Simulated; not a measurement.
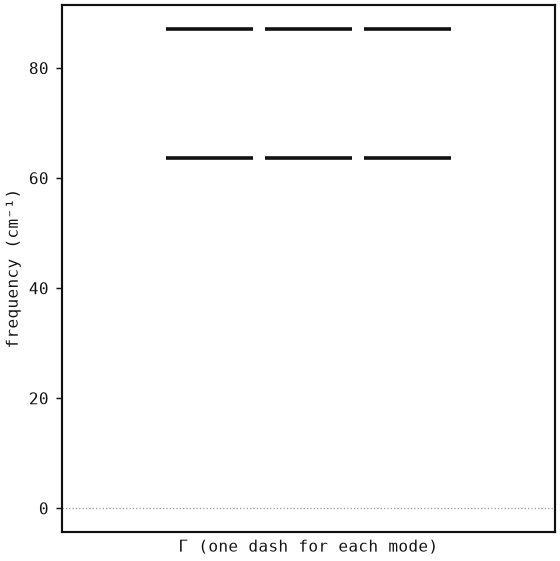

Method: harmonic phonon frequencies at the zone centre with atoms at rest in the given cell, without the long-range term of polar modes, the three translations left out, imaginary frequencies are negative; plane waves with PAW datasets, Γ-centred k mesh. Level: LDA, no spin polarisation.

- wave cutoff: 420 eV
- k mesh: 12×12×12
- occupations: Fermi–Dirac
- smearing width: 0.15 eV
- pressure: −0.4 GPa
- phonon method: linear response

Structure:
```
CELL_PARAMETERS angstrom
0.00000 3.01020 3.01020
3.01020 0.00000 3.01020
3.01020 3.01020 0.00000
ATOMIC_POSITIONS crystal
S 0.00000 0.00000 0.00000
Ag 0.25000 0.25000 0.25000
Ag 0.75000 0.75000 0.75000
```

**Figure.** Zone-centre optical phonon frequencies (the three acoustic modes are left out) for Ag₂S, space group Fm-3m (No. 225) (cell built by us, not taken from a database).

No frequency is imaginary, so the structure is stable to these displacements (zone-boundary modes weren't tested here). The highest mode lies at 87.1 cm⁻¹. The optical modes lie at 63.6 (×3), 87.1 (×3) cm⁻¹.

Limits of the calculation: metal sensitive to the k mesh.

Time and hardware: the LDA phonon run behind this took 67 s of wall time on one thread (processor not recorded). Command: `dft run input.yaml --threads 1 --pin off --max-ram 1228MiB --backend cpu --events-out ev --progress --plain --runs-dir out`. The program was a development build.
